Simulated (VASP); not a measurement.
```yaml
crystal:
  lattice:
    - [4.39011, 0.00000, 0.00000]
    - [-2.19506, 3.80195, 0.00000]
    - [0.00000, 0.00000, 7.32316]
  atoms:
    - { symbol: Lu, position: [0.00000, 0.00000, 0.00000] }
    - { symbol: Lu, position: [0.00000, 0.00000, 0.50000] }
    - { symbol: Bi, position: [0.33333, 0.66667, 0.25000] }
    - { symbol: Bi, position: [0.66667, 0.33333, 0.75000] }
```

Space group P6₃/mmc; a generated structure, not necessarily the stable one.

These are results of VASP 6.6.1, Kohn-Sham DFT of a periodic cell, PBE, VASP PAW PBE potentials, recommended, not measurements.

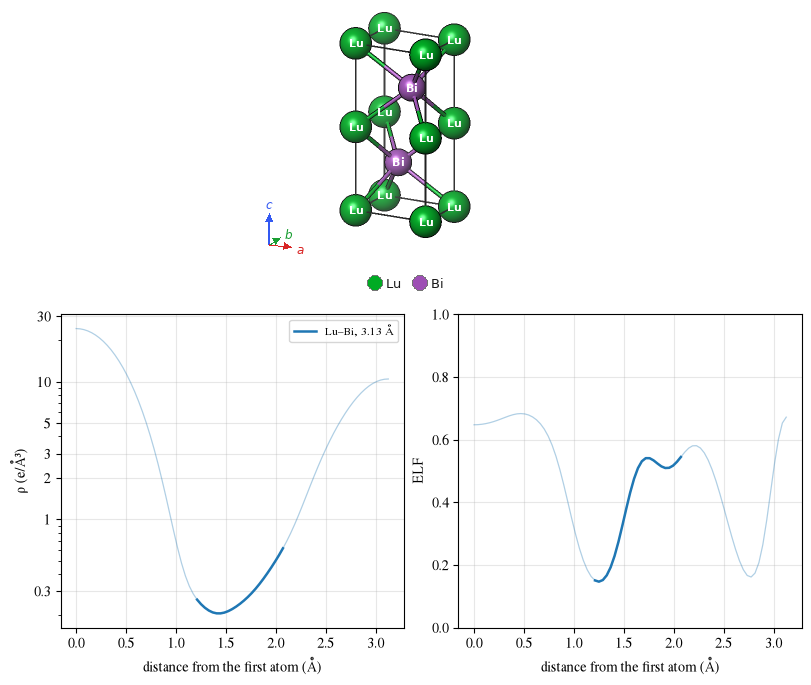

LuBi. Valence charge density (pseudo) and electron localisation function along straight lines between neighbouring atoms. Thin, pale parts lie inside the atomic spheres. The structure is drawn too.

Core electrons are frozen (PAW), and the valence fields are smoothed inside the atomic spheres.

> What can be read from the curves?

Lu–Bi (3.13 Å): the density is about 0.22 e/Å³ at the midpoint; the ELF is about 0.45 at the midpoint.

The PBE single point behind this (4 atoms in its input) needed 4.5 min of wall time on one MPI rank of Intel Xeon 6975P-C (Granite Rapids). Launch command: `mpirun -np 1 vasp_std > vasp.out`. The host was shared with other jobs, which can slow a run.
